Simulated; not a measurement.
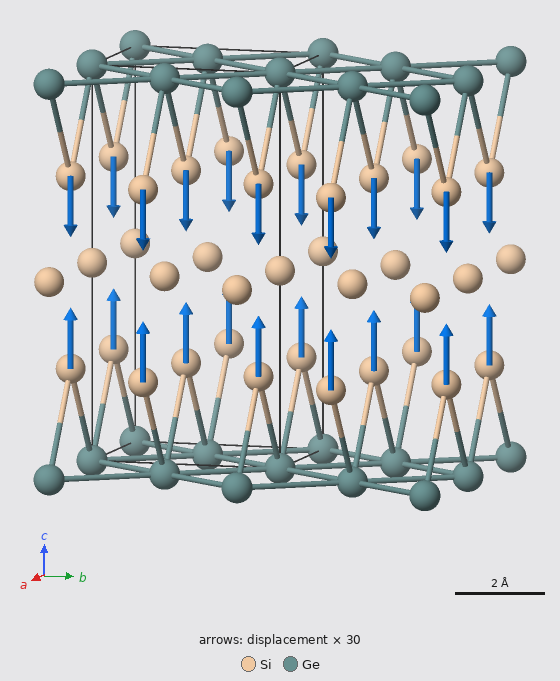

This is a relaxation of crystalline Si3Ge (a generated structure, set up in Cmmm) (coarse preliminary run). The starting structure is drawn; blue arrows show the displacements (the part carried along by the change of the cell is left out), 30 times their true length.

Style: ball-and-stick. Shown: the conventional cell (2 times the calculation's cell), repeated 2 × 2 × 1 with one cell outlined, slightly off an axis. Lengths and directions refer to the drawn axes.

All numbers below come from DFT PBE, scalar-relativistic, plane waves, PAW. (plane-wave cutoff 420 eV; k-point mesh 6 × 6 × 2; occupations gaussian; smearing width 0.1 eV; no spin polarisation; cell and atoms relaxed; force threshold 0.04 eV/Å; at most 70 steps)

**Atoms of which element are displaced furthest, and by how much?**

Silicon: up to 0.047 Å, against 0.000 Å for germanium.

**What did the optimiser do to the structure, and how much energy did it gain?**

The largest moves relative to the cell, 0.047 Å, are those of Si atoms. Ge stays in place. The volume changes by −5.9 %, with a 3.325 → 3.260 Å (−2.0 %), b 4.450 → 4.118 Å (−7.5 %), c 9.045 → 9.386 Å (+3.8 %). Some distances before and after: Ge–Ge 2.777 → 2.626 Å, Ge–Si 2.856 → 2.948 Å. Among the angles between lasting bonds that change: Ge–Ge–Ge 73.5° → 76.7°, Ge–Ge–Ge 106.5° → 103.3°. The space group stays Cmmm (No. 65). The energy falls by 83.4 meV per atom in 9 accepted moves (13 points after the start). Largest force component: 0.5 eV/Å at the start, 0.0099 eV/Å at the end. The pressure goes from −3.17 to 0.19 GPa. The line search rejected the trial steps at points 3, 7, 9 of the run, counted from 0. At 1 point the geometry stayed and the basis and grid were re-selected for the new cell (energy shift of 0.1 meV per atom at most each time).

Limits of the set-up: the k-point mesh may be coarse for a cell with partly filled bands.

The PBE cell relaxation behind this (4 atoms in its input) took 34 s (wall time) on one thread of Arm Neoverse V1, with a peak memory of 0.34 GiB. The command was `dft run input.yaml --threads 1 --pin off --max-ram 2560MiB --backend cpu --events-out ev --progress --plain --runs-dir out`. The host was shared, so the time is rough. The program was a development build.
